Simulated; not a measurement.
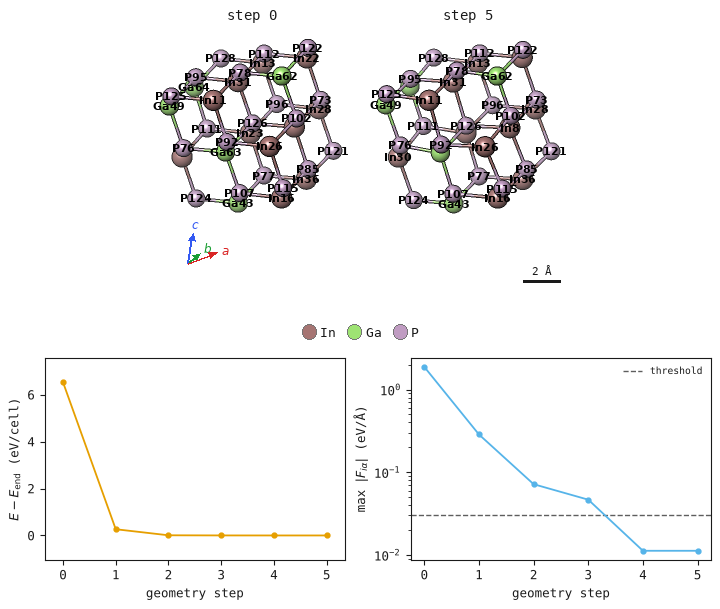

First and last geometry of a relaxation of solid In40Ga24P64 (a generated structure, set up in P1), with the history of the run. Style: ball-and-stick. Shown: the atoms within 5.8 Å of the atom that moves most (axes of the cell of the calculation), slightly off an axis.

Method: DFT, PBEsol, PAW, plane waves. Settings: plane-wave cutoff 420 eV; k-point mesh 1 × 1 × 1; mesh shifted by (0.5, 0.5, 0.5); no spin polarisation; cell relaxed at fixed shape; force threshold 0.03 eV/Å; at most 80 steps.

> Did the run converge, and what did it change?

It converged. The atom that moves furthest is P126 (0.22 Å along [−1 −1 −1]). Largest moves by element: P 0.22 Å, In 0.12 Å, Ga 0.11 Å. The lattice vectors keep their values. Among the contacts that change: Ga62–P102 2.517 → 2.353 Å, Ga63–P126 2.511 → 2.371 Å, Ga49–P95 2.498 → 2.362 Å, In16–P107 2.477 → 2.604 Å. Among the angles between lasting bonds that change: P96–In23–P126 109.2° → 116.6°, P85–In8–P102 106.5° → 111.5°, P77–In23–P126 110.0° → 105.3°. The space group stays P1 (No. 1). The energy falls by 6.528 eV per cell of the calculation in 5 geometry steps. The largest force component goes from 1.9 to 0.011 eV/Å. Pressure: 1.08 GPa at the start and 0.00 GPa at the end. Cost: 8.9 s on 1 × NVIDIA GB200 with 8 threads of Arm Neoverse-V2, peak memory 2.7 GiB.

| step | E − E(0), meV/atom | largest force component, eV/Å | pressure, GPa |
| --- | --- | --- | --- |
| 0 | 0.00 | 1.8781 | 1.08 |
| 1 | -48.93 | 0.2860 | -0.86 |
| 2 | -50.94 | 0.0716 | 0.12 |
| 3 | -50.99 | 0.0465 | -0.01 |
| 4 | -51.00 | 0.0112 | 0.00 |
| 5 | -51.00 | 0.0112 | 0.00 |
